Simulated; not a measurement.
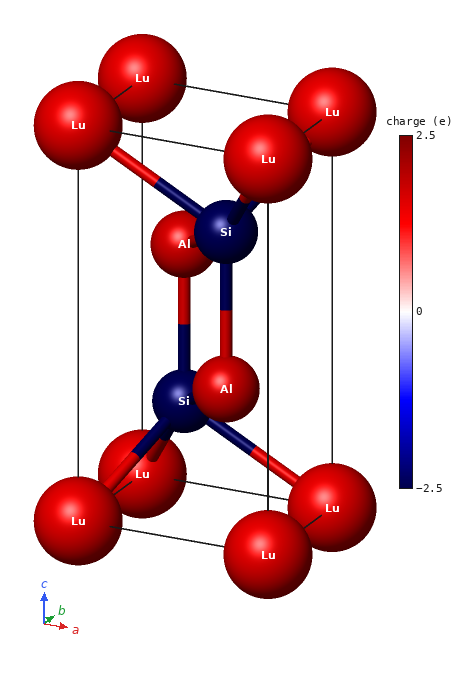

The image is a ball-and-stick drawing of a crystal, viewed slightly off an axis. The box is the simulation cell; atoms on or close to its faces, edges and corners are drawn wherever they repeat. The atoms of this LuAl2Si2 cell are coloured by their Bader charge.

Computational set-up: DFT, PAW plane waves, PBE, plane-wave cutoff 420 eV, the zone sampled with 8×8×5 points, Fermi-Dirac smearing of 0.1 eV, no spin polarisation.

### Give the charges by element.

Most positive: Al; most negative: Si. Charges: about Lu +1.5 e; Al +1.7 e; Si -2.4 e.

Provenance: a generated cell, made by putting these elements into a known structure type (the compound may or may not exist in this form). Cell shown after relaxation with DFT, PAW plane waves, PBE.

The run behind this (5 atoms in its input) needed 34 s of wall time on 2 threads of Intel Xeon Gold 6455B (Sapphire Rapids), with a peak memory of 0.49 GiB. The host was shared, so the time is rough. The program was a development build.
